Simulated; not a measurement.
System: Si, space group Pm-3m (No. 221).

Starting cell:
```
Si
1.0
     2.51078    0.00000    0.00000
     0.00000    2.51078    0.00000
     0.00000    0.00000    2.51078
Si
1
Direct
  0.00000 0.00000 0.00000
```

Input of one of the runs behind the figure:
```
crystal:
  lattice:
    - [2.4768488488, 0.0, 0.0]
    - [0.0, 2.4768488488, 0.0]
    - [0.0, 0.0, 2.4768488488]
  atoms:
    - { symbol: Si, position: [0.0, 0.0, 0.0] }
hamiltonian:
  xc: pbesol
  pseudopotentials:
    kind: paw
    paw:
      Si: "pseudopotentials/Si.paw"
basis:
  ecutwfc: 420
  fft_grid_basis: typed
kpoints:
  mp_grid: { grid: [14, 14, 14], shift: [0, 0, 0] }
magnetization:
  spin_polarized: false
scf:
  occupations: { method: fermi_dirac, width: 0.1 }
  lower_state_search: "off"
output:
  stress: true
```

How it was computed, with an electronic-structure code: plane-wave DFT, scalar-relativistic PAW made under PBE with cores redone for the functional, no dispersion; the given relaxed cell is scaled uniformly, energy at zero smearing counts from the unscaled cell, pressure at the given Fermi-Dirac smearing is positive in compression. Level: PBEsol, no spin polarisation.

wave cutoff 420 eV; smearing width 0.1 eV; k mesh 14×14×14.

V(given) is 15.83 Å³/atom.

What does the calculation give for the energy change per atom and pressure against V/V(given)? The V/V(given) takes the values 0.88, 0.92, 0.96, 1.00, 1.04, 1.08, 1.12.

A third-order Birch–Murnaghan fit gives V0 = 15.89 Å³/atom, B0 = 109 GPa and B′ = 4.3. The energy change per atom is 104 meV at V/V(given) 0.88 and 60 meV at 1.12; the lowest computed point is at V/V(given) 1.00 (0 meV), in a single well. The pressure falls from 19.02 GPa at V/V(given) 0.88 to −9.34 GPa at 1.12, and changes sign near 1.00.

```
V/V(given)  energy change per atom (meV)  pressure (GPa)
      0.88                           104           19.02
      0.92                            44           11.50
      0.96                            11            5.40
      1.00                             0            0.45
      1.04                             7           -3.55
      1.08                            27           -6.77
      1.12                            60           -9.34
```

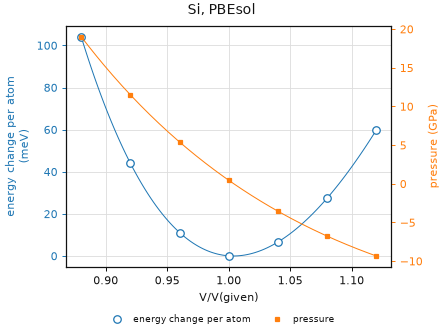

Cost: 7 timed runs behind this (PBEsol equation of state) needed 0.5 to 0.72 s of wall time each (median 0.67 s), on 2 threads (processor not recorded). The program was a development build.
